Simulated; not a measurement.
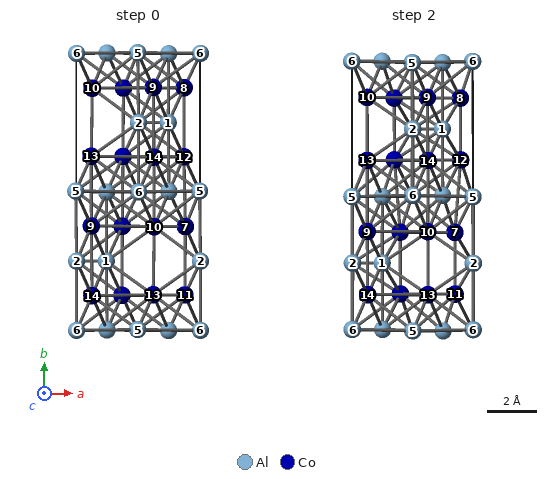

The structure of solid Al$_{3}$Co$_{4}$ (a generated structure, set up in P1) (coarse preliminary run) before (left) and after (right) a relaxation, at one scale.

Style: ball-and-stick. Shown: the larger cell on standard axes (2 times the calculation's cell), along the c axis.

Case: 2 of 8 Al atoms taken out at random.

All numbers below come from DFT PBE, scalar-relativistic, plane waves, PAW.

The input:
```yaml
crystal:
  lattice:
    - [0.0, 0.0, -5.7038048229]
    - [5.7038048229, 0.0, -2.8519024114]
    - [0.0, -5.7038048229, -2.8519024114]
  atoms:
    - { symbol: Al, position: [0.004765847, 0.5026025745, 0.4927018567] }
    - { symbol: Al, position: [0.244524119, 0.502402489, 0.003871952] }
    - { symbol: Al, position: [0.2506639847, 0.0044017765, 0.4962136826] }
    - { symbol: Al, position: [0.7508203237, 0.999513034, 0.5002416929] }
    - { symbol: Al, position: [0.5049829705, 0.9963209813, 0.9993720653] }
    - { symbol: Al, position: [0.9946500883, 0.0027693739, 0.9997073848] }
    - { symbol: Co, position: [0.4912774849, 0.2528611811, 0.2537269775], spin: 3.0 }
    - { symbol: Co, position: [0.0021189393, 0.2504198424, 0.2501760357], spin: 3.0 }
    - { symbol: Co, position: [0.2528725981, 0.2479742029, 0.7510733872], spin: 3.0 }
    - { symbol: Co, position: [0.7424947292, 0.2540648924, 0.7541558786], spin: 3.0 }
    - { symbol: Co, position: [0.2486313749, 0.7466142196, 0.2544835214], spin: 3.0 }
    - { symbol: Co, position: [0.7552889945, 0.7489955076, 0.2467932686], spin: 3.0 }
    - { symbol: Co, position: [0.5052611954, 0.745026697, 0.7499374687], spin: 3.0 }
    - { symbol: Co, position: [0.9960846678, 0.7516493744, 0.749507979], spin: 3.0 }
  symmetry: { detect: false }
basis:
  ecutwfc: 420
kpoints:
  mp_grid: { grid: [3, 2, 2], shift: [0.0, 0.5, 0.5] }
hamiltonian:
  xc: pbe
scf:
  occupations: { method: gaussian, width: 0.1 }
  lower_state_search: "off"
output:
  forces: true
  stress: true
  eigenvalues: true
  populations: true
magnetization:
  spin_polarized: true
relax:
  adjacent_minimum: "off"
  f_tol: 0.04
  max_steps: 50
  cell: { stress_tol: 0.3 }
```

Launched with:
```bash
dft run input.yaml --threads 4 --pin off --max-ram 9216MiB --backend cpu --events-out ev --progress --plain --runs-dir out
```

> What changed between the two?

The run was cut off at its time limit before the relaxation converged, so the last structure is only a point on the way. Over 2 geometry steps the energy falls by 0.676 eV per cell of the calculation. The largest force component goes from 0.84 to 0.099 eV/Å. The pressure goes from −7.03 to 0.73 GPa. The largest move relative to the cell is that of Co7, 0.19 Å roughly along [−3 −1 0]. Largest moves by element: Co 0.19 Å, Al 0.05 Å. The volume changes by −7.3 %, with a 5.704 → 5.561 Å (−2.5 %), b 11.408 → 11.050 Å (−3.1 %), c 6.377 → 6.247 Å (−2.0 %), β 116.6° → 116.3°, γ 90.0° → 90.2°. Some distances before and after: Co7–Co8 2.897 → 2.517 Å, Co11–Co12 2.875 → 2.516 Å, Co8–Co12 2.844 → 2.541 Å, Co7–Co11 2.816 → 2.542 Å. Within 0.06 Å the space group is Cm at the start and Fmmm at the end; at a tighter tolerance it can be lower. The program noted that the starting moments weren't kept. Cost: 2.5 min on 4 threads of Intel(R) Xeon(R) Platinum 8488C (Sapphire Rapids), on a shared host, peak memory 0.77 GiB.

Limits of the set-up: the k-point mesh may be coarse for a cell with partly filled bands.
